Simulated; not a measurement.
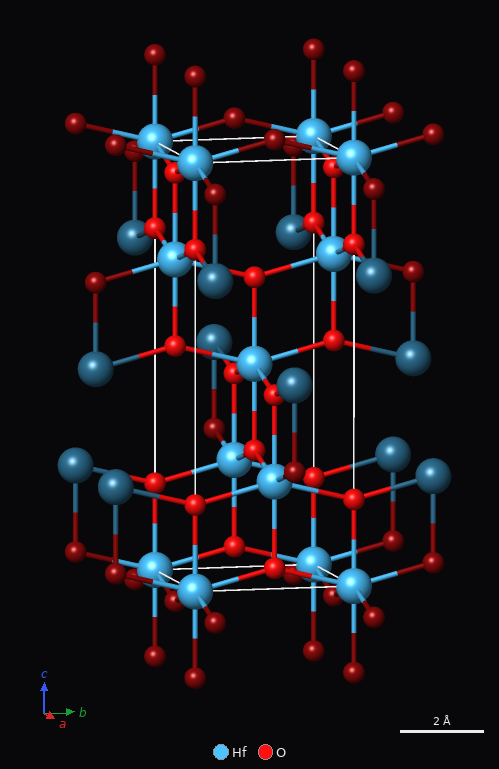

The figure gives a ball-and-stick picture of the atoms, viewed slightly off an axis. Lines trace the edges of the conventional unit cell. Atoms of adjacent cells appear where they bond to atoms in the box, in fainter colours.

HfO$_{2}$, anatase, space group I4_1/amd (No. 141), a = 3.993 Å, b = 3.993 Å, c = 10.545 Å, α = 90.00°, β = 90.00°, γ = 90.00°. The structure comes from a structure type filled with these elements by a generator (whether the compound takes this form wasn't checked). Earlier steps of the study may have refined or changed the cell and positions. It went into a calculation with the program.

This one geometry was computed with an electronic-structure code (DFT, plane waves, PAW) at five levels of theory: PBE with spin-orbit coupling, PBE0, r2SCAN, PBE and HSE06. It was relaxed beforehand with r2SCAN.

### Which level gives the highest pressure at this volume, and what does that say about its equilibrium volume?

Highest: PBE with spin-orbit coupling (4.1 GPa) and PBE (4.3 GPa), which points to the largest equilibrium volume. Lowest, with the smallest volume: PBE0 (0.3 GPa), r2SCAN (0.0 GPa) and HSE06 (0.2 GPa). Levels within 0.5 GPa of each other can't be told apart.

### How does the band gap change with the level of theory?

PBE with spin-orbit coupling: a gap of 4.46 eV, indirect; PBE: a gap of 4.46 eV, indirect; r2SCAN: a gap of 5.02 eV, indirect; HSE06: a gap of 6.13 eV, indirect; PBE0: a gap of 6.88 eV, indirect.

### Collect the results in a table.

| level | cutoff (eV) | k-mesh of the run's cell | gap (eV) | pressure (GPa) |
| --- | --- | --- | --- | --- |
| PBE with spin-orbit coupling | 420 | 10×10×10 | 4.46 | 4.1 |
| PBE0 | 420 | 6×6×6 | 6.88 | 0.3 |
| r2SCAN | 500 | 10×10×10 | 5.02 | 0.0 |
| PBE | 420 | 10×10×10 | 4.46 | 4.3 |
| HSE06 | 420 | 6×6×6 | 6.13 | 0.2 |

Gaps are taken on the k-mesh, the band path or extra points of each run.

Cost: 5 timed runs behind this (inputs of 6 atoms) needed 10 to 90 s of wall time each (median 21 s), on 2 threads of AMD EPYC 7R13 (Zen 3), plus one NVIDIA H100 GPU for 3 of the runs. For example: PBE band structure, 10 s on 2 threads; r2SCAN single point, 21 s on 2 threads; HSE06 single point, 88 s on one NVIDIA H100 GPU, with 2 threads; PBE0 single point, 90 s on one NVIDIA H100 GPU, with 2 threads. The times give a sense of scale, and aren't a controlled comparison. The hosts were shared with other jobs. The program was a development build.
